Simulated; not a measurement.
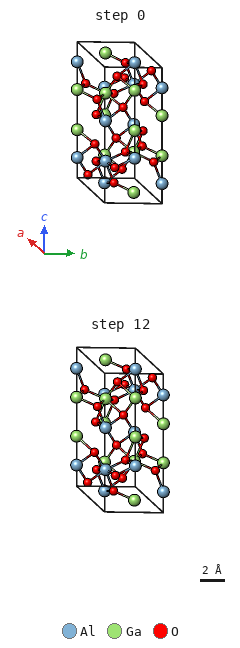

The structure of a crystal of AlGaO₃ (built on the corundum host type) before (top) and after (bottom) a relaxation, at one scale.

Style: ball-and-stick. Shown: the conventional cell (3 times the calculation's cell), from a free direction. Lengths and directions refer to the drawn axes.

Theory: DFT, PBE, plane waves, PAW. Settings: plane-wave cutoff 420 eV; k-point mesh 6 × 6 × 6; occupations fermi dirac; smearing width 0.02 eV; no spin polarisation; cell and atoms relaxed; force threshold 0.005 eV/Å.

Describe what moved and what it gained.

Answer. The largest moves relative to the cell, 0.097 Å, are those of Ga atoms. By element the largest moves are Ga 0.097 Å, O 0.062 Å, Al 0.043 Å. Cell: a = b 4.812 → 4.929 Å (+2.4 %), c 13.134 → 13.400 Å (+2.0 %). Volume +7.1 %. Among the contacts that change: Ga–O 1.992 → 2.128 Å, Ga–O 1.876 → 1.934 Å, Al–O 1.992 → 1.977 Å, Al–O 1.876 → 1.890 Å. Among the angles between lasting bonds that change: O–Ga–O 164.2° → 159.6°, O–Ga–O 79.6° → 75.4°, Ga–O–Al 132.2° → 129.2°. The space group stays R-3 (No. 148). The energy falls by 67.1 meV per atom in 10 accepted moves (12 points after the start). The largest force component goes from 1.3 to 0.0038 eV/Å. The pressure goes from 18.49 to 0.02 GPa. The SCF was repeated twice at an unchanged geometry on a basis and grid sized afresh for the cell, which shifted the energy by 4.5 meV per atom at most. Cost: 29 s on 4 threads of Arm Neoverse V1, on a shared host, peak memory 0.52 GiB.
